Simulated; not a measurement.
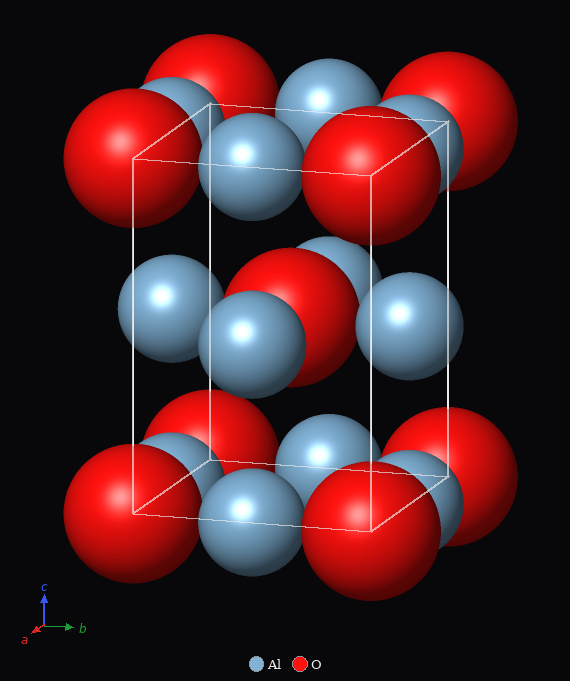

Drawn in the space-filling manner and seen slightly off an axis. The box is the conventional unit cell; atoms on or close to its faces, edges and corners are drawn wherever they repeat. Cell: a = 3.97 Å, b = 3.97 Å, c = 5.80 Å, α = 90.00°, β = 90.00°, γ = 90.00°.

It goes back to a random cell made by a generator, so it need not be a real form of the compound. Earlier steps of the study may have refined or changed the cell and positions. It was run through an electronic-structure code as a DFT input.

Question: Give a description of the structure.

Answer: Its composition is Al2O. The atoms follow space group I4/mmm (No. 139); the Bravais lattice is body-centred tetragonal. The cell has 6 atoms, namely 4 Al, 2 O. The Al atoms are each bonded to two O in a linear arrangement at about 2.0 Å. O is coordinated by four Al in a square planar arrangement at about 2.0 Å.

Calculation details: unnamed code, DFT PBE, scalar-relativistic, plane waves, PAW; a basis cut at 420 eV, k-points about 0.14 Å⁻¹ apart, Gaussian smearing of 0.1 eV, no spin polarisation.

Question: Is the electronic structure metallic or gapped?

Answer: No gap: in this calculation bands cross the Fermi level.

Question: What charge does Bader's analysis assign to each element?

Answer: Al +0.96 e; O -1.92 e.

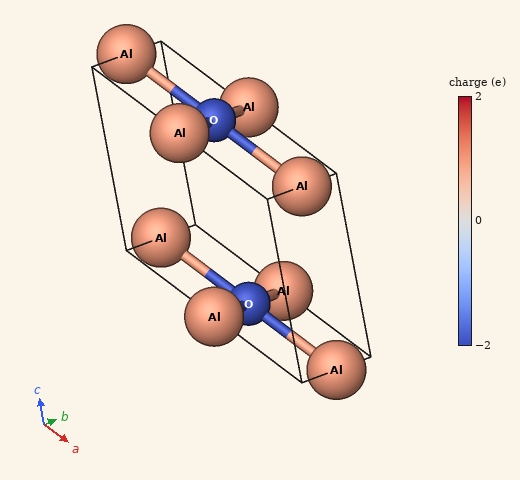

The atoms coloured by those charges. The run's cell of 3 atoms is drawn in a reduced setting, so axes and origin can differ from the first picture.

Question: Is the structure in equilibrium?

Answer: Yes. All forces vanish to within 0.01 eV/Å. The pressure is 0.0 GPa, close to zero.

Run time: the PBE single point behind this (3 atoms in its input) took 71 s of wall time on one thread of Arm Neoverse V1, with a peak memory of 0.5 GiB. Launch command: `dft run input.yaml --threads 1 --pin off --max-ram 2560MiB --backend cpu --events-out ev --progress --plain --runs-dir out`. The host was shared, so the time is rough. The program was a development build.
